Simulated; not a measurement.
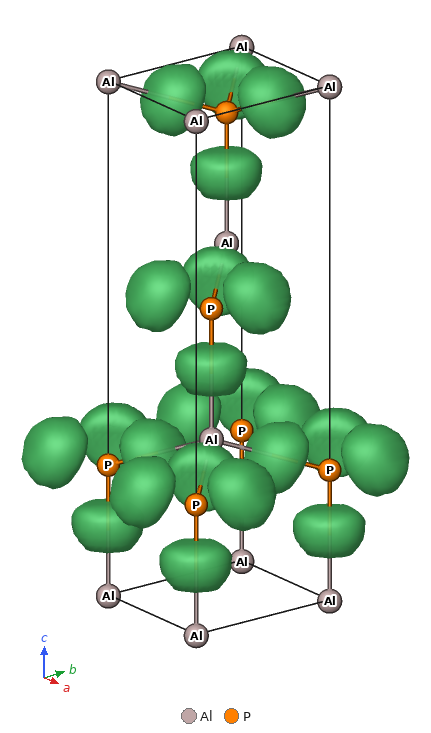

Figure 1: AlP. Isosurface of the electron localisation function at 0.85 (green), seen slightly off an axis. Only the valence region is drawn (cores and ρ < 0.01 e/Å³ removed). Sticks mark near contacts.

Space group R3m; started from the zincblende prototype, which need not be the ambient phase; changed on purpose from its base cell (shear 111 strain -4.0%); computed pressure about 4 GPa in this cell.

Method: DFT, HSE06, plane waves, PAW.

In a PAW calculation such maps are meaningful between the atoms, not at the nuclei.

```xyz
6
Lattice="2.7393 0.0000 -2.7393 -2.7393 2.7393 0.0000 5.2594 5.2594 5.2594" Properties=species:S:1:pos:R:3 pbc="T T T"
Al    2.6540    2.6540   -0.0853
Al    2.5809    5.3202    2.5809
Al    5.2471    5.2471    5.2471
P     1.3271    1.3271    1.3271
P     3.9933    3.9933    1.2540
P     3.9202    6.6595    3.9202
```

Q: Identify the bonds, lone pairs and shells in this picture.

A: The ELF exceeds this value in twelve regions between bonded Al–P atoms (shared pairs), counted in one cell of 6 atoms. Regions shared between cells count once.

Values along the shortest contacts:
Al–P (2.32 Å): the ELF peaks at about 0.95 between the atoms: localised, covalent bonding.

Q: Does the calculation give a band gap?

A: It is gapped, with a Kohn–Sham gap of 1.9 eV on the k-point mesh (the band edges may lie off the mesh, which would make the gap smaller).

Time and hardware: the HSE06 single point behind this (2 atoms in its input) took 27 s of wall time on 4 threads of Intel Xeon at 2.7 GHz, with a peak memory of 0.94 GiB. The command was `dft run input.yaml --threads 4 --pin off --max-ram 4608MiB --backend cpu --events-out ev --progress --plain --runs-dir out`. The host was shared, so the time is rough. The program was a development build.
